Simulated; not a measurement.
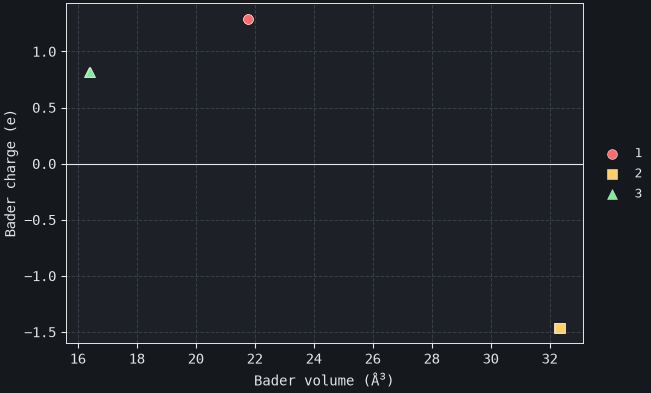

Bader charges of the atoms (positive: electrons lost), against the volumes of their basins.

The material is EuMn₂As₂, space group P-3m1 (No. 164), 10 atoms in the cell, a structure borrowed from another compound.

DFT with PBE, PAW plane waves, Ueff = 6.65 eV on Eu f; Ueff = 2.61 eV on Mn d, spin-polarised, 4×4×4 k mesh, 420 eV cutoff, Fermi-Dirac smearing of 0.1 eV.

Question: Which number is which element?

Answer: 1 is Eu; 2 is As; 3 is Mn. The Bader charges are Eu +1.29 e, Mn +0.82 e and As −1.46 e.

The structure was built from a prototype or by substitution, so it need not be a known phase. Spin-orbit coupling is left out, which matters for Eu.

Run time: the run behind this (10 atoms in its input) took 5.3 min of wall time on 2 threads (processor not recorded). The program was a development build.
